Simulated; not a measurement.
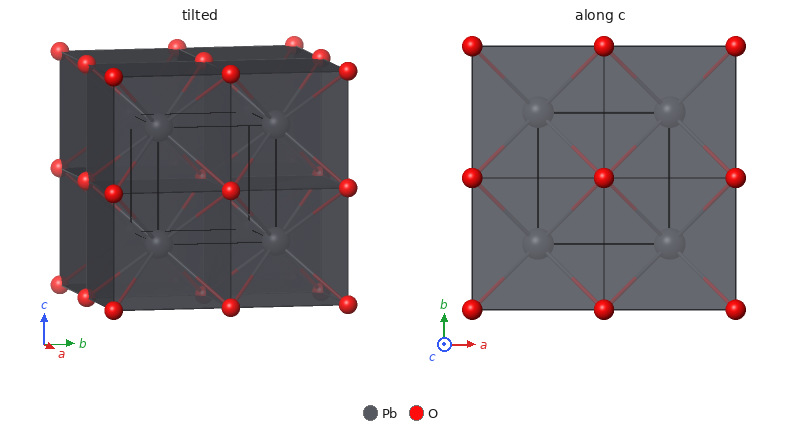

The figure gives a polyhedral picture of the atoms, viewed slightly off an axis and along the c axis. Atoms at the boundary of the unit cell (the box) are drawn once for each face, edge or corner they touch. A few atoms beyond the faces are included.

PbO, a = 3.237 Å, b = 3.237 Å, c = 3.163 Å, α = 90.00°, β = 90.00°, γ = 90.00°. Strictly the space group is P4/mmm (No. 123, within 0.01 Å). It is a distorted form of a primitive cubic structure, space group Pm-3m (No. 221) within 0.25 Å: caesium chloride (CsCl, B2) type. Origin of the cell: a structure type filled with these elements by a generator (whether the compound takes this form wasn't checked). The cell was then strained or its atoms displaced on purpose. It was the input of a calculation with the program.

This one geometry was computed with an electronic-structure code (DFT, plane waves, PAW) at three levels of theory: HSE06, r2SCAN and PBE. It was relaxed with r2SCAN and then strained.

Q: Which level gives the highest pressure at this volume, and what does that say about its equilibrium volume?

A: Highest: PBE (0.3 GPa), which points to the largest equilibrium volume. Lowest, with the smallest volume: HSE06 (-3.8 GPa). Levels within 0.5 GPa of each other can't be told apart.

Q: How does the band gap change with the level of theory?

A: PBE: a gap of 0.07 eV, direct; r2SCAN: a gap of 0.09 eV, indirect; HSE06: a gap of 0.10 eV, indirect.

Q: Collect the results in a table.

A:
| level | cutoff (eV) | k-mesh of the run's cell | gap (eV) | pressure (GPa) |
| --- | --- | --- | --- | --- |
| HSE06 | 420 | 6×6×6 | 0.10 | -3.8 |
| r2SCAN | 500 | 8×8×8 | 0.09 | -3.0 |
| PBE | 420 | 8×8×8 | 0.07 | 0.3 |

Gaps are taken on the k-mesh, the band path or extra points of each run.

Wall times with 2 atoms in the input: PBE single point, 1 s; r2SCAN single point, 2 s; HSE06 single point, 31 s. They ran on 4 threads (processor not recorded). Each time covers all that its run computed. The program was a development build.
